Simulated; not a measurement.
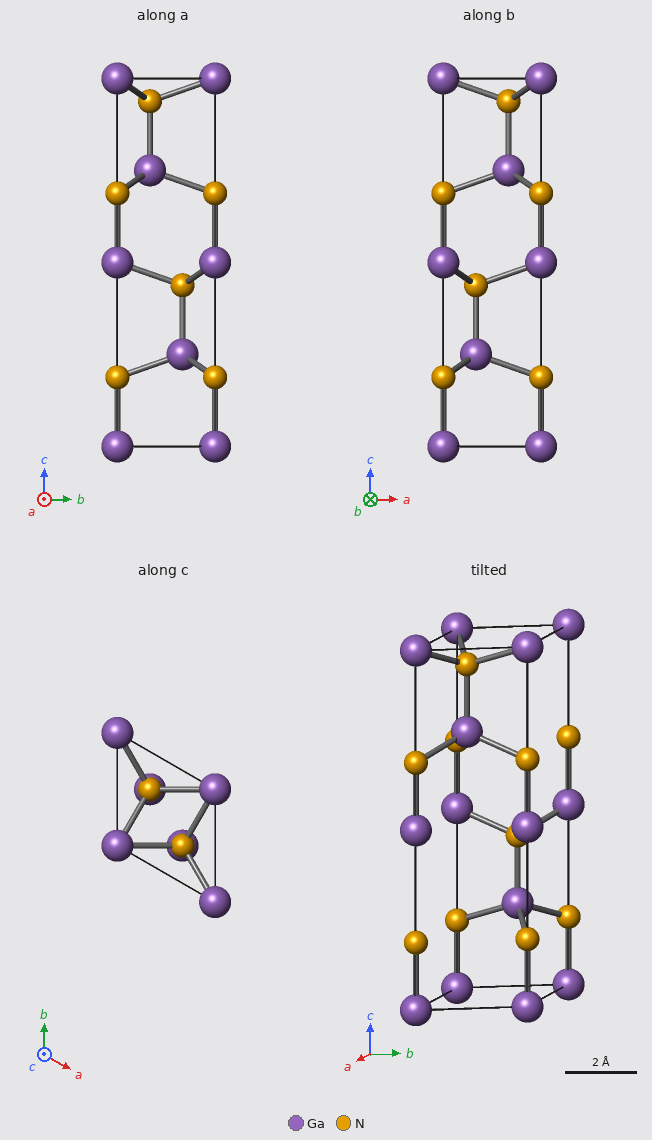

Ball-and-stick representation of a periodic structure, projected along the a axis, along the b axis, along the c axis and slightly off an axis. Atoms at the boundary of the conventional unit cell (the box) are drawn once for each face, edge or corner they touch.

Lattice parameters: a = 3.217 Å, b = 3.217 Å, c = 10.495 Å, α = 90.00°, β = 90.00°, γ = 120.00°.

Record the structure as a table of Wyckoff sites, with free fractional coordinates to two decimals.

Space group P6_3mc (No. 186).
| atom | site | x | y | z |
| --- | --- | --- | --- | --- |
| Ga | 2a | 0.00 | 0.00 | 0.00 |
| Ga | 2b | 0.3333 | 0.6667 | 0.25 |
| N | 2a | 0.00 | 0.00 | 0.19 |
| N | 2b | 0.3333 | 0.6667 | 0.44 |

Starting structure: a structure type filled with these elements by a generator (whether the compound takes this form wasn't checked). This is the structure after a relaxation with DFT, PBE, plane waves, PAW.

Time and hardware: the PBE relaxation behind this (8 atoms in its input) took 21 s of wall time on 8 threads of Intel Xeon Platinum 8488C (Sapphire Rapids). The host was shared, and the program was a development build.
